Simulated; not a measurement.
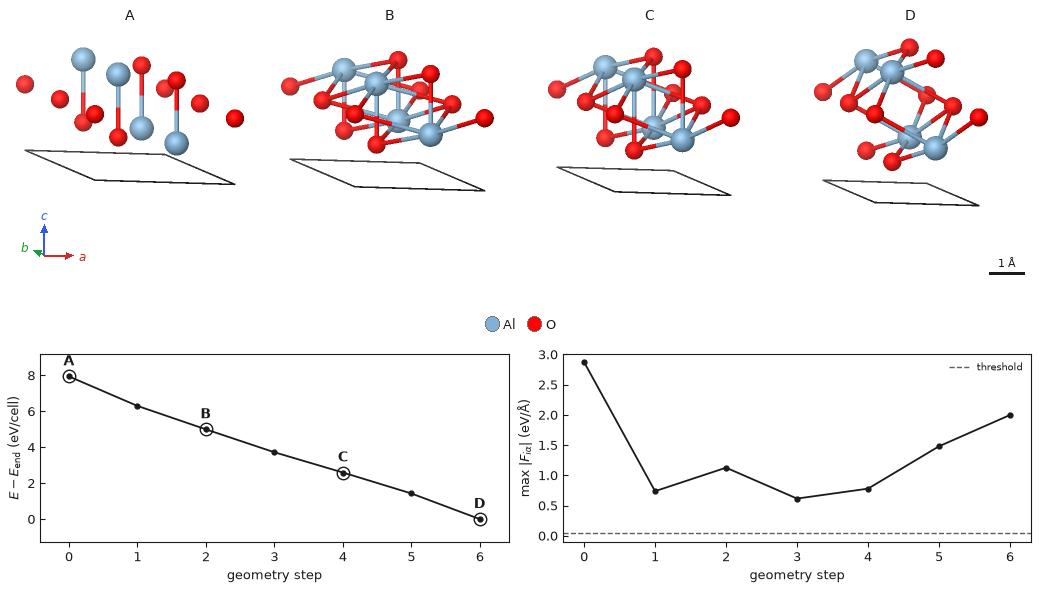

Frames of a relaxation of a free-standing layer of Al2O3 (a generated structure, set up in P-3m1) (coarse preliminary run), marked on the history of the run. Style: ball-and-stick. Shown: the 1 × 2 repeat of the cell, outlined in the plane, without the vacuum, slightly off an axis.

These are results of an electronic-structure code, DFT PBE, scalar-relativistic, plane waves, PAW, not measurements.

Input
```yaml
crystal:
  lattice:
    - [4.222845, 0.0, 0.0]
    - [-2.111422, 3.657091, 0.0]
    - [0.0, 0.0, 16.0]
  atoms:
    - { symbol: Al, position: [0.33333333, 0.66666667, 0.5568963] }
    - { symbol: Al, position: [0.66666667, 0.33333333, 0.4431037] }
    - { symbol: O, position: [0.0, 0.0, 0.5] }
    - { symbol: O, position: [0.33333333, 0.66666667, 0.44238235] }
    - { symbol: O, position: [0.66666667, 0.33333333, 0.55761765] }
  periodic: [true, true, false]
basis:
  ecutwfc: 420
kpoints:
  mp_grid: { grid: [6, 6, 1] }
hamiltonian:
  xc: pbe
scf:
  occupations: { method: gaussian, width: 0.1 }
  lower_state_search: "off"
output:
  forces: true
  stress: true
  eigenvalues: true
relax:
  adjacent_minimum: "off"
  f_tol: 0.04
  max_steps: 70
  cell: { stress_2d_tol: 0.16 }
```

Command:
```bash
dft run input.yaml --threads 1 --pin off --max-ram 2048MiB --backend cpu --events-out ev --progress --plain --runs-dir out
```

What happens along the run?

Answer. The run failed before the relaxation converged. The largest moves, 0.65 Å, are those of O4 and O5. O4 goes along the normal (−c). Largest moves by element: O 0.65 Å, Al 0.13 Å. In the plane the drawn cell goes a 4.223 → 3.136 Å (−25.7 %), b 8.446 → 6.271 Å (−25.7 %). Among the contacts that change: Al1–O4 1.832 → 2.612 Å, Al1–O5 2.438 → 1.887 Å, Al1–O3 2.602 → 2.088 Å. New near contacts form, among them: Al1–O3 (2.60 → 2.09 Å), Al1–O5 (2.44 → 1.89 Å), Al2–O3 (2.60 → 2.09 Å), Al2–O4 (2.44 → 1.89 Å). Near contacts open, among them: Al1–O4 (1.83 → 2.61 Å), Al2–O5 (1.83 → 2.61 Å). After 6 geometry steps the energy has fallen by 7.944 eV per cell of the calculation. The largest force component goes from 2.9 to 2 eV/Å. The program noted that it reset the height of the cell. From step 0 to 2: Al atoms move most (0.26 Å), energy −2.946 eV per cell of the calculation. From step 2 to 4: Al and O atoms move most (0.15 Å), energy −2.402 eV per cell of the calculation. From step 4 to 6: O atoms move most (0.31 Å), energy −2.595 eV per cell of the calculation.

| step | E − E(0), meV/atom | largest force component, eV/Å |
| --- | --- | --- |
| 0 | 0.00 | 2.8734 |
| 1 | -328.34 | 0.7386 |
| 2 | -589.26 | 1.1274 |
| 3 | -844.46 | 0.6161 |
| 4 | -1069.71 | 0.7803 |
| 5 | -1302.92 | 1.4810 |
| 6 | -1588.79 | 1.9986 |

Cost: the PBE cell relaxation behind this (5 atoms in its input) lasted 56 s of wall time on one thread of Intel Xeon Platinum 8259CL (Skylake/Cascade Lake), with a peak memory of 0.64 GiB. The host was shared with other jobs. The program was a development build.
